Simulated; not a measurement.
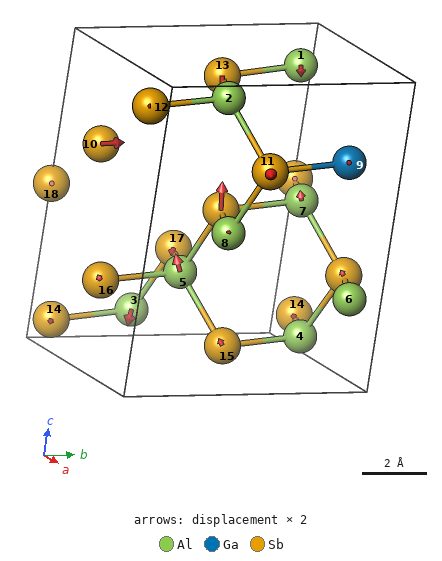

A relaxation of crystalline Al₈GaSb₁₀ (a generated structure, set up in P1) (coarse preliminary run). The starting structure is drawn; red arrows show the displacements (the part carried along by the change of the cell is left out), 2 times their true length.

A ball-and-stick model of the cell of the calculation (origin shifted), seen from a free direction.

Case: 1 of 2 Ga atoms taken out at random.

Computed with DFT PBE, scalar-relativistic, plane waves, PAW. (plane-wave cutoff 420 eV; k-point mesh 2 × 2 × 2; occupations gaussian; smearing width 0.1 eV; mesh shifted by (0.5, 0.5, 0.5); no spin polarisation; cell and atoms relaxed; force threshold 0.04 eV/Å; at most 50 steps)

**What did the optimiser do to the structure, and how much energy did it gain?**

A Sb atom moves most relative to the cell: 0.48 Å along [−1 0 2]. Largest moves by element: Sb 0.48 Å, Al 0.31 Å, Ga 0.06 Å. The volume changes by −5.3 %, with a 7.621 → 7.704 Å (+1.1 %), b 7.621 → 7.679 Å (+0.8 %), c 11.643 → 11.079 Å (−4.8 %), α 83.7° → 82.6°, β 70.9° → 69.7°, γ 70.6° → 68.2°. Near-neighbour distances that change, for instance: Sb–Sb 4.355 → 3.196 Å, Al–Sb 2.680 → 2.807 Å, Ga–Sb 2.701 → 2.811 Å, Ga–Sb 2.697 → 2.794 Å. New bonds form, among them: Sb–Sb (4.35 → 3.20 Å). Bond angles that change, for instance: Al–Sb–Al 108.9° → 90.3°, Sb–Ga–Sb 110.0° → 123.0°, Al–Sb–Al 110.1° → 98.3°. The space group stays P1 (No. 1). After 6 accepted moves (8 points after the start) the energy has fallen by 26.3 meV per atom. The largest force component goes from 0.6 to 0.025 eV/Å. Pressure: −0.41 GPa at the start and 0.00 GPa at the end. The line search rejected the trial step at point 4 of the run, counted from 0. The SCF was repeated once at an unchanged geometry on a basis and grid sized afresh for the cell, which shifted the energy by 0.2 meV per atom at most. The run took 54 s on 4 threads of Intel(R) Xeon(R) 6975P-C (Granite Rapids) (shared host), peak memory 1.6 GiB.

Limits of the set-up: the k-point mesh is coarse for a cell with partly filled bands.
